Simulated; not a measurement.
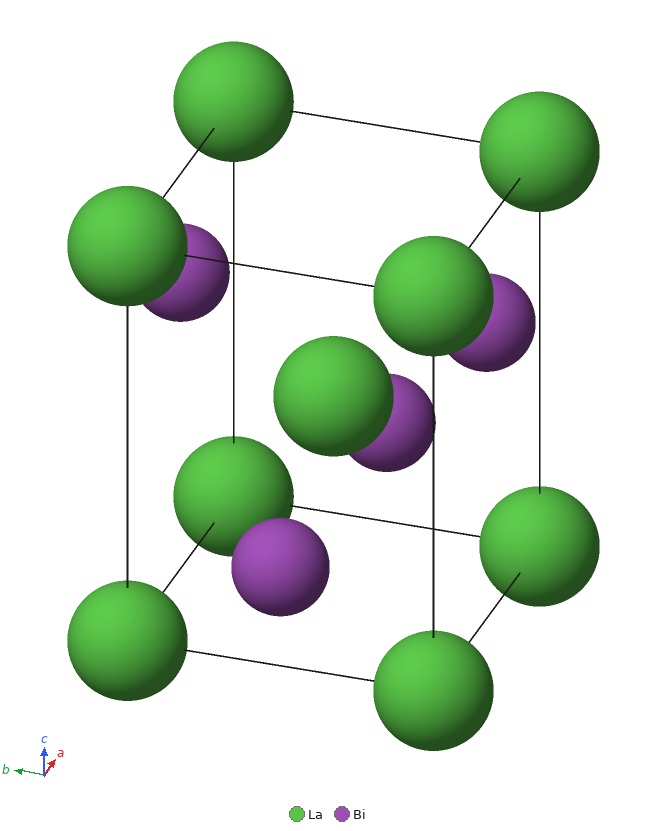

View from a general direction, drawn as a spheres-only model. The lines enclose the conventional unit cell; boundary atoms appear with their images.

LaBi, space group I-4m2 (No. 119), a = 5.22 Å, b = 5.22 Å, c = 7.22 Å, α = 90.00°, β = 90.00°, γ = 90.00°.

The calculation used DFT, r2SCAN, plane waves, PAW, with a 500 eV plane-wave basis, k-points about 0.25 Å⁻¹ apart, no spin polarisation.

> Is it conducting or gapped at this level?

A semiconductor at this level, with a gap of 1.42 eV, direct.

> What is the computed pressure?

The computed pressure is 0.7 GPa (compressed: it would expand).

Origin of the cell: a structure type filled with these elements by a generator (whether the compound takes this form wasn't checked). The cell was then strained or its atoms displaced on purpose. The program was used for an electronic-structure calculation on it.

Cost: the r2SCAN single point behind this (2 atoms in its input) needed 3.1 s on 4 threads (processor not recorded). Launch command: `dft run input.yaml --threads 4 --pin off --max-ram 3686MiB --backend cpu --events-out ev --progress --plain --runs-dir out`. The program was a development build.
